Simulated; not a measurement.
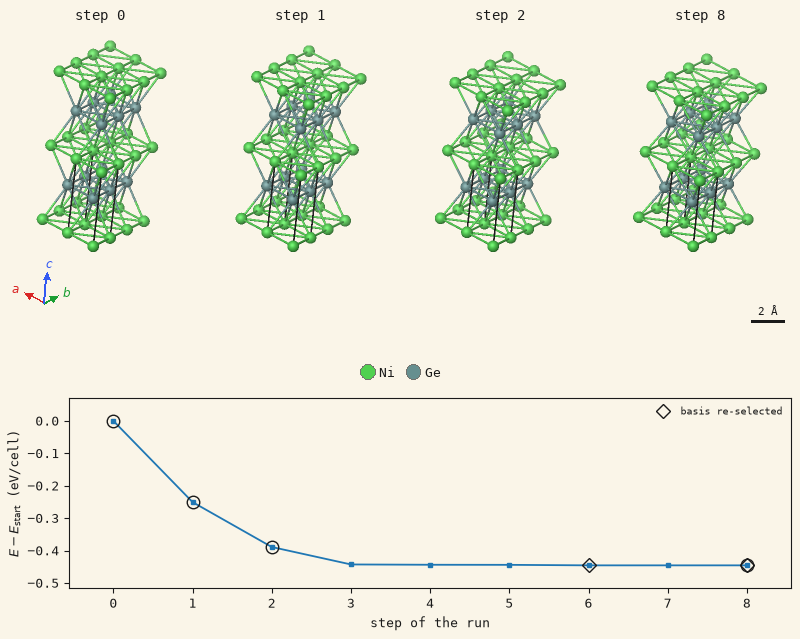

Frames of a relaxation of a crystal of NiGe (built on the CuPt (L1 type), marked on the history of the run. Style: ball-and-stick. Shown: the reduced cell, repeated 2 × 3 × 2 with one cell outlined, slightly off an axis. Lengths and directions refer to the drawn axes.

Computed with an electronic-structure code, DFT r2SCAN, scalar-relativistic, plane waves, PAW. Settings: plane-wave cutoff 500 eV; k-point mesh 18 × 18 × 18; occupations gaussian; smearing width 0.1 eV; collinear spin; cell and atoms relaxed; force threshold 0.01 eV/Å; at most 80 steps.

Question: Describe the path.

Answer: After 6 accepted moves (8 points after the start) the energy has fallen by 0.446 eV per cell of the calculation. All forces vanish by symmetry, so only the cell relaxes. Pressure: −0.31 GPa at the start and 0.00 GPa at the end. At 2 points the geometry stayed and the basis and grid were re-selected for the new cell (energy shift of 1.6 meV per cell of the calculation at most each time). No atom moves by more than 0.005 Å relative to the cell. Cell: a = b 2.637 → 2.832 Å (+7.4 %), c 4.568 → 4.069 Å (−10.9 %), α 73.2° → 69.6°, β 73.2° → 69.6°. Volume −0.3 %. Near-neighbour distances that change, for instance: Ni–Ni 2.637 → 2.832 Å, Ge–Ge 2.637 → 2.832 Å, Ge–Ni 2.637 → 2.478 Å. The space group stays R-3m (No. 166). The program noted that the starting moments weren't kept. Energy changes below include the shifts from bases selected anew. From step 0 to 1: volume −0.3 %, energy −0.251 eV per cell of the calculation. From step 1 to 2: volume −2.8 %, energy −0.138 eV per cell of the calculation. From step 2 to 8: volume +2.9 %, energy −56.6 meV per cell of the calculation.

```json
{"step": "0", "E − E(0), meV/atom": "0.00", "pressure, GPa": "-0.31", "volume, Å³/atom": "12.971", "note": ""}
{"step": "1", "E − E(0), meV/atom": "-125.28", "pressure, GPa": "-1.82", "volume, Å³/atom": "12.932", "note": ""}
{"step": "2", "E − E(0), meV/atom": "-194.50", "pressure, GPa": "2.44", "volume, Å³/atom": "12.576", "note": ""}
{"step": "3", "E − E(0), meV/atom": "-221.41", "pressure, GPa": "1.68", "volume, Å³/atom": "12.792", "note": ""}
{"step": "4", "E − E(0), meV/atom": "-221.88", "pressure, GPa": "-0.53", "volume, Å³/atom": "12.972", "note": ""}
{"step": "5", "E − E(0), meV/atom": "-222.01", "pressure, GPa": "0.00", "volume, Å³/atom": "12.933", "note": ""}
{"step": "6", "E − E(0), meV/atom": "-222.80", "pressure, GPa": "0.01", "volume, Å³/atom": "12.933", "note": "same geometry, new basis"}
{"step": "7", "E − E(0), meV/atom": "-222.80", "pressure, GPa": "0.00", "volume, Å³/atom": "12.936", "note": ""}
{"step": "8", "E − E(0), meV/atom": "-222.80", "pressure, GPa": "0.00", "volume, Å³/atom": "12.936", "note": "same geometry, new basis"}
```

A run of the r2SCAN cell relaxation behind this (2 atoms in its input) took 21 min (wall time) on one thread of Intel Xeon Platinum 8259CL (Skylake/Cascade Lake), with a peak memory of 1 GiB. Command: `dft run input.yaml --threads 1 --pin off --max-ram 2560MiB --backend cpu --events-out ev --progress --plain --runs-dir out`. The host was shared, so the time is rough. The program was a development build.
